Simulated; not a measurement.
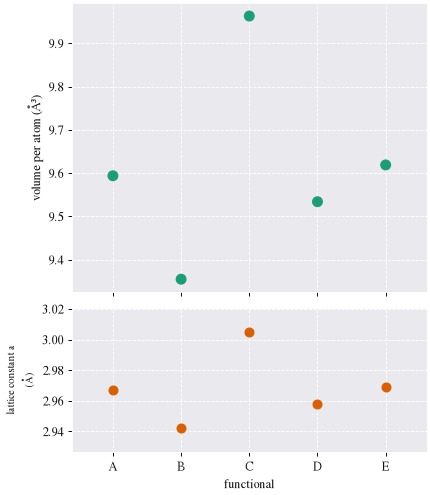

Plotted: volume per atom by functional, with the lattice constant a below, for GaN. The labels are replaced by letters. In alphabetical order the cases are: HSE06; LDA; PBE; PBEsol; r2SCAN.

Computed with an electronic-structure code: relaxed lattice of one prototype by several density functionals, zero stress, symmetry kept, spin-unpolarised plane waves.

- prototype: NiAs
- atoms in cell: 4
- periodic directions: 3

Q: Which letter stands for which functional?

A: A: r2SCAN (9.594 Å³); B: LDA (9.355 Å³); C: PBE (9.963 Å³); D: HSE06 (9.534 Å³); E: PBEsol (9.619 Å³).

Run times: 5 timed runs behind this (inputs of 4 atoms) took 4.2 to 45 s of wall time each (median 5.9 s), on 2 threads (processor not recorded). The program was a development build.
